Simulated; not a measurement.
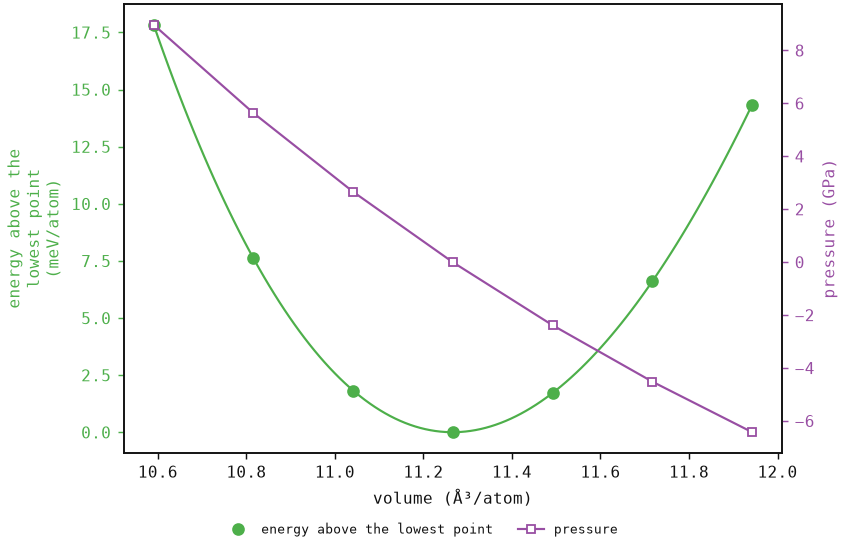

Plotted: energy above the lowest point and pressure against volume for Sb₂O₅, space group Pn-3m (No. 224) (one of a set of cubic test structures, which need not be the stable phase).

Computed with a development build: equation of state of a cubic crystal from periodic Kohn-Sham density functional theory without spin, third-order Birch-Murnaghan fit to the free energies; pressure corrected for the finite basis. Level: PBE.

structure type cubic X2O5; atoms in cell 14; space group number 224; lattice centring simple cubic; k mesh 20×20×20; occupation method Fermi–Dirac; occupation width 0.06123 eV; wave cutoff 420 eV; datasets soft-1 PAW; density tolerance 1.6e−07 eV; bands 74; density cutoff ratio 4; search for lower states default.

**Give the fitted equation-of-state parameters.**

A third-order Birch–Murnaghan fit gives V0 = 11.27 Å³/atom, B0 = 126 GPa and B′ = 4.6.

**Read off the course of the pressure.**

It falls from 9.0 GPa at volume 10.59 Å³/atom to −6.4 GPa at 11.94 Å³/atom, and changes sign near 11.27 Å³/atom.

Note: cubic model structure, not the ambient form.
